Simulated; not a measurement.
Run report: Li$_{2}$O, Wannier-function calculation

The run: Wannier-function calculation of Li$_{2}$O (Fm-3m, 3 atoms in the cell). Method and program: DFT, PBE, plane waves, PAW, no spin polarisation.

The structure was built on a prototype by a generator. The geometry comes from this level: r2SCAN.

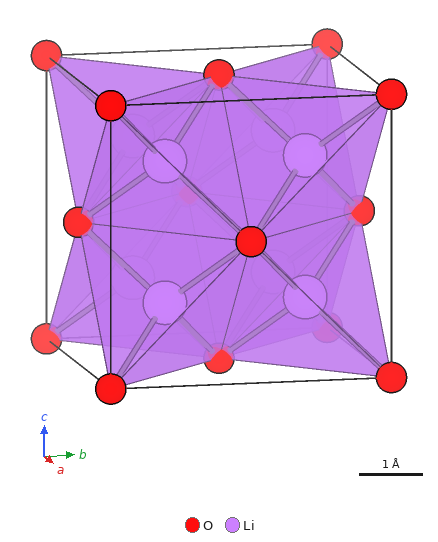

Figure 1. The structure as given in the input (polyhedral view of the cell 4 times as large as that of the calculation, set on its symmetry axes, seen slightly off an axis; polyhedra are completed across the faces of the cell). An atom can appear more than once, as a periodic image.

Key numbers:

| quantity | value |
| --- | --- |
| outcome | converged |
| space group (tolerance 0.01 Å) | Fm-3m (225) |
| electrons treated | 12 |
| free energy | −979.8552 eV |
| total spread of the Wannier functions | 2.776 Å² |
| Fermi energy | 3.145 eV |
| gap on the k-point mesh | 5.05 eV |
| hardware | 4 threads of Arm Neoverse V1, 24 GiB of memory available, shared host |
| wall time | 0.64 s (CPU time 1.8 s) |
| peak memory | 0.26 GiB |

Remarks:

Settings chosen away from the usual ones: mesh.

Input:
```yaml
crystal:
  lattice:
    - [0.0, 2.2863684468, 2.2863684468]
    - [2.2863684468, 0.0, 2.2863684468]
    - [2.2863684468, 2.2863684468, 0.0]
  atoms:
    - { symbol: O, position: [0.0, 0.0, 0.0] }
    - { symbol: Li, position: [0.25, 0.25, 0.25] }
    - { symbol: Li, position: [0.75, 0.75, 0.75] }
kpoints:
  mp_grid: { grid: [8, 8, 8] }
  band_path:
    path:
      - [[0.0, 0.0, 0.0], [0.5, -3.565739924461e-34, 0.5], [0.625, 0.25, 0.625]]
      - [[0.375, 0.375, 0.75], [0.0, 0.0, 0.0], [0.5, 0.5, 0.5], [0.5, 0.25, 0.75], [0.5, -3.565739924461e-34, 0.5]]
    npoints: 10
hamiltonian:
  xc: pbe
scf:
  occupations: { method: fixed }
  n_extra_bands: 6
output:
  forces: false
  stress: false
  eigenvalues: true
  wannier:
    kmesh: [5, 5, 5]
    projections: [{ species: O, l: s, shell: 2 }, { species: O, l: p, shell: 2 }]
    minimise: true
    write_hr: true
    conv_tol: 1.0e-08
    max_iter: 1000
  write_density: true
  write_potential: true
  elf: true
  volumetric_format: npy
```

File wannier.win:
```
! dft wannier90 interface
! projections by site (counted from 0) and shell: 0 2S, 0 2P
! states of the run's bands (counted from 1): 3-6
! their least projectability: 0.9111
num_bands = 4
num_wann  = 4
num_iter  = 2000
conv_tol = 1e-8
conv_window = 5
guiding_centres = true
write_hr = true

begin unit_cell_cart
Ang
                      0.0             2.2863684468             2.2863684468
             2.2863684468                      0.0             2.2863684468
             2.2863684468             2.2863684468                      0.0
end unit_cell_cart

begin atoms_frac
O                        0.0                      0.0                      0.0
Li                      0.25                     0.25                     0.25
Li                      0.75                     0.75                     0.75
end atoms_frac

mp_grid = 5 5 5
```

Launched with:
```bash
dft run input.yaml --threads 4 --pin off --max-ram 3686MiB --backend cpu --events-out ev --progress --plain --runs-dir out
```

Output:
```
scf.n_extra_bands = 6 over 6 filled bands (N_el = 12.0): the run solves 12 bands
Engine: dft, aarch64-unknown-linux-gnu
Pseudopotentials: kind: paw
Pseudopotential: O, paw, valence charge 6, recommended cutoff 420 eV (normal), O.paw
Pseudopotential: Li, paw, valence charge 3, recommended cutoff 420 eV (normal), Li.paw
Functional definition: PBE
  parameter kappa = 0.804
  parameter beta = 0.06672455060314922
  exchange = pbe_x(kappa = kappa, mu = beta*pi^2/3)
  correlation = pbe_c(beta = beta)
Crystal: 3 atoms, lattice volume = 23.904 Å³
Basis set: ecut = 420 eV, 459 PW (Γ)
Bands: 12, of which v1, the nominal top of the filled ones, is band 6 counted from 1 (5 counted from 0)
Symmetry: 48 space group operations
Space group: Fm-3m (ITA 225), of the structure as read, at distance tolerance 2.9e-5 Å
k-points: 29 of 512
Non-local potential: O, projectors of the file, l = 0: 2, l = 1: 2, l = 2: 1
Non-local potential: Li, projectors of the file, l = 0: 3, l = 1: 2, l = 2: 1
PAW form: soft (Blöchl's): semilocal exchange-correlation on the pseudo side does not see the compensation charge
PAW one-centre angular grid: O, 110 points (default); XC on 64 Gauss nodes
PAW one-centre angular grid: Li, 110 points (default); XC on 64 Gauss nodes
Initial density: superposition of atomic densities (neutral atoms: chi_scale 0, normalization atom), corrected by the library's trained network
Initial wavefunctions: pseudopotential atomic-orbital guess
Functional: x = pbe(κ = 0.804, μ = 0.2195149727645171), c = pbe(β = 0.06672455060314922)
SCF iter   1: F=—  HF=-979.855329 eV  |F-HF|=—  |Δ(HF+E_count)|=         —  Δρ=5.01e-4  dr2=8.96e-6  ethr=1.77e-3  ⟨swp⟩=3.9  Hψ=1673  notcnv=0  defer=94
preconditioner: auto → none  [insulator: Δε(μ)=5.045 eV  Ē_g=18.388 eV  n_scr=8 (ndim 8)  ℏωp=21.5 eV  f_vac=0.000  ε∞_Penn≈2.4]
SCF iter   2: F=—  HF=-979.855208 eV  |F-HF|=—  |Δ(HF+E_count)|=   1.21e-4  Δρ=4.95e-4  dr2=4.28e-5  ethr=7.47e-8  ⟨swp⟩=2.1  Hψ=797  notcnv=0  defer=110
SCF iter   3: F=—  HF=-979.855222 eV  |F-HF|=—  |Δ(HF+E_count)|=   1.37e-5  Δρ=2.98e-4  dr2=1.09e-5  ethr=7.47e-8  ⟨swp⟩=2.0  Hψ=445  notcnv=0  defer=110
SCF iter   4: F=—  HF=-979.855226 eV  |F-HF|=—  |Δ(HF+E_count)|=   4.88e-6  Δρ=1.48e-4  dr2=3.11e-6  ethr=7.47e-8  ⟨swp⟩=1.9  Hψ=351  notcnv=0  defer=112
SCF iter   5: F=—  HF=-979.855227 eV  |F-HF|=—  |Δ(HF+E_count)|=   8.18e-8  Δρ=2.13e-5  dr2=1.01e-7  ethr=2.59e-8  ⟨swp⟩=2.1  Hψ=401  notcnv=0  defer=114
SCF iter   6: F=-979.855226 eV  HF=-979.855227 eV  |F-HF|=1.06e-8  |Δ(HF+E_count)|=   1.94e-8  Δρ=8.19e-6  dr2=1.39e-8  ethr=8.33e-10  ⟨swp⟩=6.7  Hψ=1353  notcnv=0
SCF 1 converged in 6 iterations: F = -979.855226 eV  dr2 = 1.39e-8
  greatest PAW one-centre occupation: 1.000 electrons in one spin orbital (limit 2), on the Li atom at site 2 (counted from 0), in its partial waves of l = 0
```

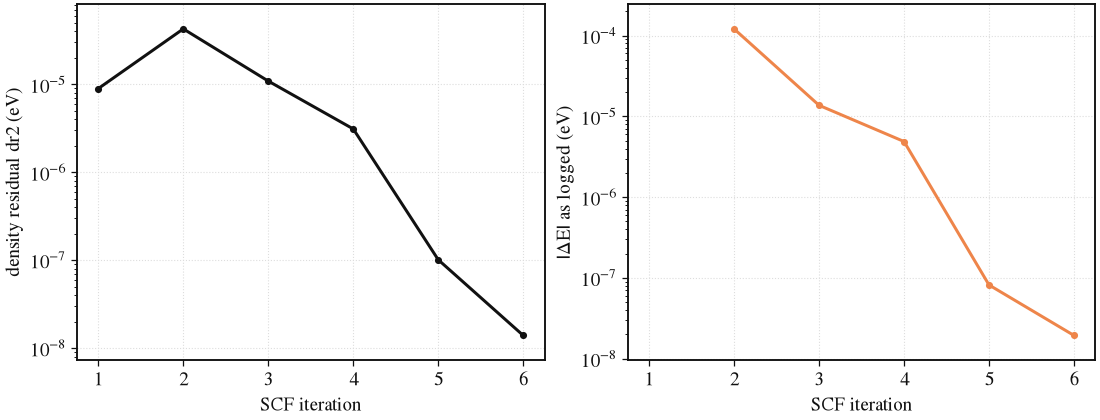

Figure 2. Convergence of the self-consistent field: density residual dr2 and size of the energy change against the SCF iteration. The residual comes down, with one marked jump up, by a factor of about 5, at step 2.

```
NSCF: frozen V_eff on 62 k-points
NSCF: frozen V_eff on 13 k-points
the Wannier pass solved 13 of the 125 points of its mesh, and has the states at the others by symmetry: states obtained by the crystal's operations at points that were solved too leave a residual of 1.14e-13 eV (read by the count's bands and the next), within 4.17e-6 eV
SCF converged after 6 iterations
Free energy (F): -979.855226 eV
Harris-Foulkes:  -979.855227 eV  (|F-HF|=1.06e-8)
Internal energy: -979.855226 eV  (E = F + TS)
E sigma→0 (E₀):  -979.855226 eV
Fermi energy:    3.145254 eV
--- Per-component energies (eV) ---
  E_band       = -171.152998
  E_kinetic    = 223.437572
  E_local      = -560.917491  (includes V_loc(G=0)·N_el)
  E_nonlocal   = -17.988721
  E_hartree    = 185.313750
  E_xc         = -97.773845
  E_vxc        = -125.146896  (∫ρ·V_xc dr)
  E_paw        = -200.312109  (= ΣΔE_a)
  E_vpaw       = -61.169864  (= ΣTr[D̂ρ^β])
  E_aug_tail   = 0.002581  (compensation charges beyond the density's cutoff)
  E_ewald      = -511.616964
  E_smearing   = -0.000000  (= −TS)
  E_closure    = 0.000000  (closes the sum)
  Σ components = -979.855226   (vs F -979.855226, Δ=0.00e0)
--- Band table (eV; the first three rows and the last of 29) ---
  k-point 0: bands = ["-39.7525", "-39.3891", "-12.3479", "3.1453", "3.1453", "3.1453", "8.6380", "15.2647", "15.2647", "15.2647", "22.4716", "22.4716"]
  k-point 1: bands = ["-39.7364", "-39.4009", "-12.3179", "2.6228", "3.0692", "3.0692", "9.0528", "15.3015", "15.4869", "15.4869", "21.0842", "21.0842"]
  k-point 2: bands = ["-39.6916", "-39.4353", "-12.2413", "1.5552", "2.8994", "2.8994", "10.0522", "15.1146", "15.7523", "15.7523", "20.2241", "20.2241"]
  k-point 28: bands = ["-39.5504", "-39.5504", "-12.0645", "1.2557", "1.6199", "1.6199", "10.4402", "13.8093", "17.6086", "17.6086", "21.6529", "21.6529"]
Wannier search: line search 1 of at most 1000: gauge-dependent spread (as the search counts it) 0.9370647 Å², largest recent change 8.7e-3 Å² and fall left 1.5e-6 Å² against conv_tol 1.0e-8 Å², 0 stops escaped
```

File rho_z.tsv:
```
# z_ang	rho[e/angstrom^3]
# format = dft-planar-average/11
# lattice	0.000000000	2.286368447	2.286368447
# lattice	2.286368447	0.000000000	2.286368447
# lattice	2.286368447	2.286368447	0.000000000
# sites	3
# site	8	0.000000000	0.000000000	0.000000000
# site	3	1.143184223	1.143184223	1.143184223
# site	3	3.429552670	3.429552670	3.429552670
0.000000	8.275977e-1
0.134726	8.056319e-1
0.269451	7.554230e-1
0.404177	7.075337e-1
0.538902	6.784766e-1
0.673628	6.559585e-1
0.808353	6.070053e-1
0.943079	5.084635e-1
1.077804	3.728124e-1
1.212530	2.392553e-1
1.347256	1.433313e-1
1.481981	9.521861e-2
1.616707	8.242819e-2
1.751432	9.521861e-2
1.886158	1.433313e-1
2.020883	2.392553e-1
2.155609	3.728124e-1
2.290334	5.084635e-1
2.425060	6.070053e-1
2.559786	6.559585e-1
2.694511	6.784766e-1
2.829237	7.075337e-1
2.963962	7.554230e-1
3.098688	8.056319e-1
```

File wannier.spreads.toml:
```
omega_i_ang2 = 2.2953517097180693
omega_d_ang2 = 0.00013146525214756502
omega_od_ang2 = 0.48067648765231774
omega_total_ang2 = 2.7761596626225344
least_projectability = 0.9110565535879963
b_vectors_match_mmn = true
n_iter = 26
converged = true
rejected_fitted_steps = 0

[[wannier]]
r = [-0.2007088825346131, -0.20071620399931944, 0.20070959515365588]
spread = 0.6940394311185594

[[wannier]]
r = [-0.20071385773242084, 0.20070772760561034, -0.20071266548494904]
spread = 0.6940398044255752

[[wannier]]
r = [0.2007173672214335, -0.2007065417901889, -0.2007100837638902]
spread = 0.69404002733733

[[wannier]]
r = [0.20070538837861596, 0.20071502749377929, 0.20071315489581432]
spread = 0.6940403997409994

[[curvature_check]]
after_line_search = 7
omega_tilde_before_ang2 = 0.9370627673964101
krylov_steps = 40
lowest_ritz_value_ang2 = -1.1876866013743697
residual_ang2 = 8.416441872713908e-14
settled = true
first_negative_step = 2
curvature_along_ang2 = -0.17448132193712984
angle_rad = 1.5707963267948966
omega_tilde_after_ang2 = 0.6994214680327486
outcome = "escaped"

[[curvature_check]]
after_line_search = 26
omega_tilde_before_ang2 = 0.4808079529044653
krylov_steps = 32
lowest_ritz_value_ang2 = 0.013717051064030105
residual_ang2 = 6.46625531300428e-11
settled = true
outcome = "no-negative-curvature"
```

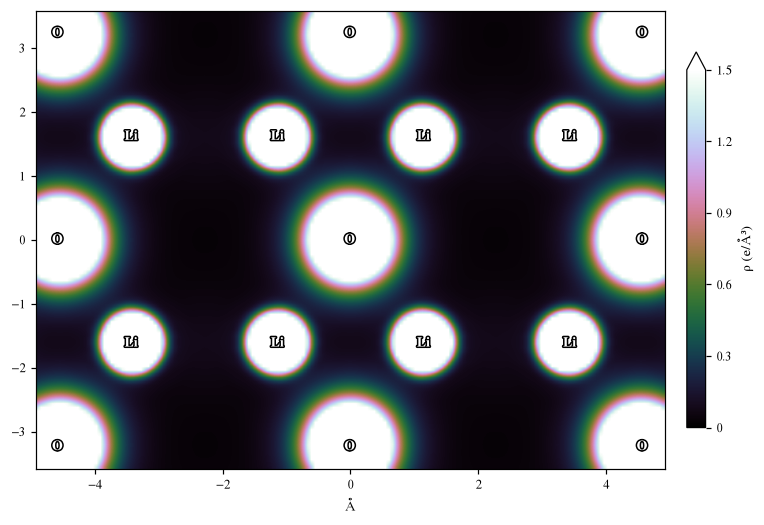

Figure 3. Valence pseudo-density on the (101) plane of the conventional cell. The section cuts through O and Li sites. Li–O (1.98 Å): the density is about 0.38 e/Å³ at the midpoint. Away from the nuclei the density in this plane falls to 0.03 e/Å³ at its lowest. In a PAW calculation such maps are meaningful between the atoms, not at the nuclei.

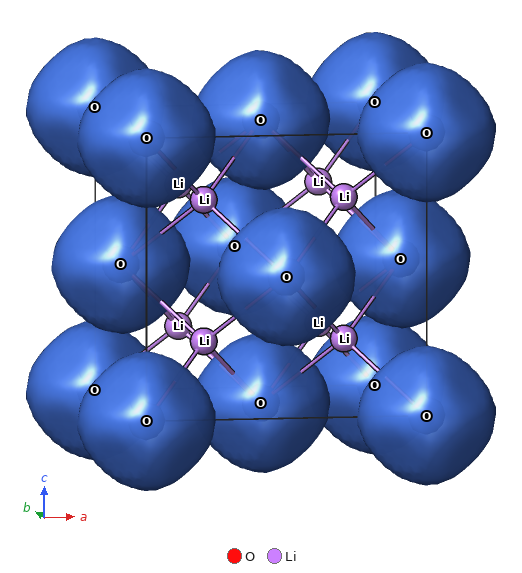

Figure 4. Isosurface of the ELF at 0.6 (blue), seen slightly off an axis. Only the valence region is drawn (cores and ρ < 0.01 e/Å³ removed). Sticks mark near contacts. The outline is the cell set on symmetry axes. Along the contacts the grid gives the following. Li–O (1.98 Å): the ELF is about 0.60 at the midpoint.
